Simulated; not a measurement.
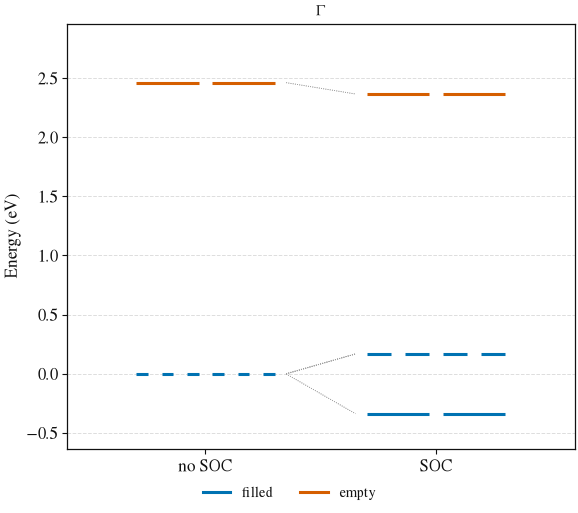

Levels at Γ, each bar one state with spin counted. Zero is the valence top without spin-orbit coupling, and the two sets are aligned on the mean of the six top valence states at Γ.

System: wurtzite MgTe, space group P6_3mc, 4 atoms in the cell, relaxed with r2SCAN; a = 4.578 Å, c = 7.455 Å (hexagonal axes). Run without spin-orbit coupling: PBE, built-in PAW set, 6×6×4 k mesh, 420 eV cutoff, Fermi-Dirac smearing of 0.02 eV. Run with it: PBE, built-in PAW set, 6×6×4 k mesh, 420 eV cutoff, fixed occupations. Neither carries moments.

> What happens to the direct gaps?

The vertical gap goes from 2.46 to 2.20 eV at Γ.

> And the smallest gap over all k points computed?

It narrows from 2.46 eV (valence top at Γ, conduction bottom at Γ) to 2.20 eV.

LDA, GGA and most meta-GGA functionals understate gaps.

Cost: of two timed runs behind this (inputs of 4 atoms), the shorter took 15 s of wall time and the longer 42 s, on 2 threads of Arm Neoverse V1. Among them: PBE band structure, 15 s. The hosts were shared, so the times are rough. The program was a development build.
